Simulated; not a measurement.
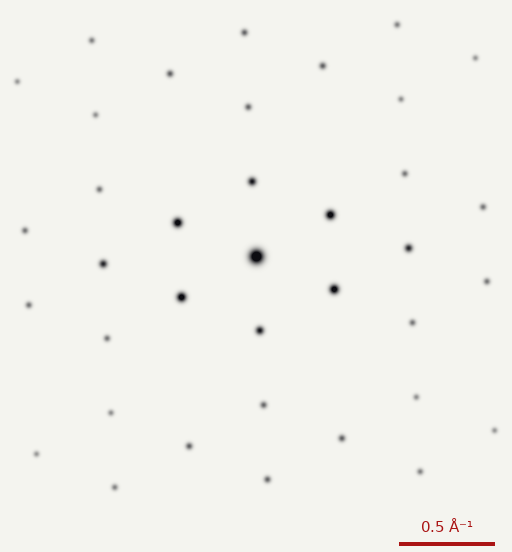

Simulated selected-area electron diffraction pattern (80 kV, kinematic approximation, thin crystal, B = 0.3 Å² for all atoms).

Phase: Ti, space group P6_3/mmc (No. 194), a = 2.936 Å, c = 4.637 Å (hexagonal axes). Structure: the end point of a relaxation with the program, DFT r2SCAN, scalar-relativistic, plane waves, PAW; the starting structure was generated, so it need not be a known form of this composition.

### Measure the pattern against the scale bar and name the zone.

The spots form a centred rectangular net whose two shortest vectors correspond to d = 2.54 Å and 2.23 Å, 64.0° apart. They index as 0 1 0 and 1 0 -1, so the zone axis is ±[101] (or an equivalent direction of <101>).

### Which reflections of this zone are missing, and why?

A glide plane extinguishes reflections such as 1 -2 -1, 1 1 -1; reflections such as 3 -3 -3, 3 0 -3 are allowed by the space group but vanish because the atoms sit on special positions. In a thicker crystal double diffraction can put intensity into those places emptied by glide planes or screw axes that lie on the net of the visible spots, but never into those emptied by centring.

Run time: the r2SCAN cell relaxation behind this (2 atoms in its input) took 36 s of wall time on one thread of Intel Xeon 6975P-C (Granite Rapids), with a peak memory of 0.59 GiB. Launch command: `dft run input.yaml --threads 1 --pin off --max-ram 2560MiB --backend cpu --events-out ev --progress --plain --runs-dir out`. The host was shared, and the program was a development build.
